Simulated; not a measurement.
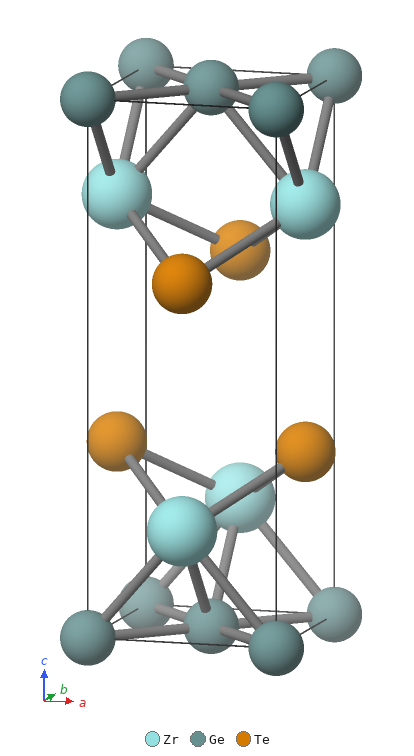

Ball-and-stick model, viewed slightly off an axis. The wireframe shows the conventional unit cell.

The composition is ZrGeTe.

**Which known structure type is this?**

PbFCl type.

**Is the bonded network molecular, chain-like, layered or three-dimensional?**

The bonds build ZrGeTe layers parallel to (001).

Its origin is a structure type known for this compound. It was relaxed at fixed volume with DFT PBE, scalar-relativistic, plane waves, PAW.

Run time: the PBE fixed-volume relaxation behind this (6 atoms in its input) took 9.7 s of wall time on 4 threads of AMD EPYC 9R45 (Zen 5), with a peak memory of 0.73 GiB. The host was shared, and the program was a development build.
